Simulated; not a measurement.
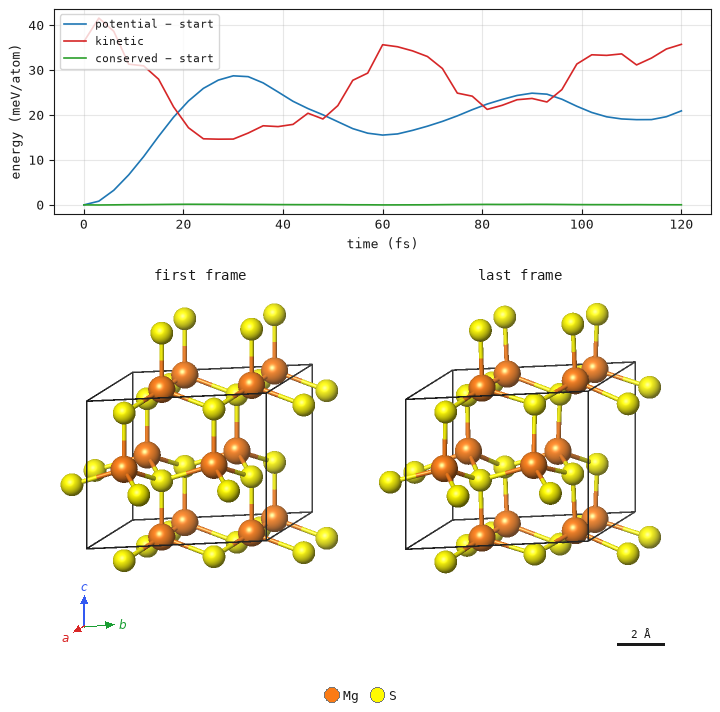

Molecular dynamics of a 16-atom cell of MgS (built on the wurtzite type), 120 fs long. A ball-and-stick model of the simulation cell, seen slightly off an axis. Bonds to atoms that aren't drawn are left out.

Computed with DFT, PBE, plane waves, PAW. Set-up: plane-wave cutoff 420 eV; k-point mesh 3 × 3 × 2; Fermi-Dirac smearing 0.026 eV; Langevin thermostat and barostat (NPT); set temperature 300 K; time step 3 fs.

**How well is the energy conserved, and can the run be trusted?**

The conserved quantity stays between −0.026 and 0.14 meV per atom of its start. A straight-line fit has a slope that amounts to −0.00086 meV per atom over 120 fs (under 0.1 % of the mean kinetic energy), and the ripple about it is 0.6 % of the kinetic energy's fluctuation. With a drift under 2 % and a ripple under 7 %, the integration is accurate. Over the second half the temperature averages 229 K (spread ±39 K). The potential energy in the second half lies on average 20.4 meV per atom above the first frame. The mean pressure there is −0.8 GPa. The volume ends +4.8 % from the start.

The run took 7 min on 4 threads of Arm Neoverse N1 (shared host), peak memory 1.1 GiB.
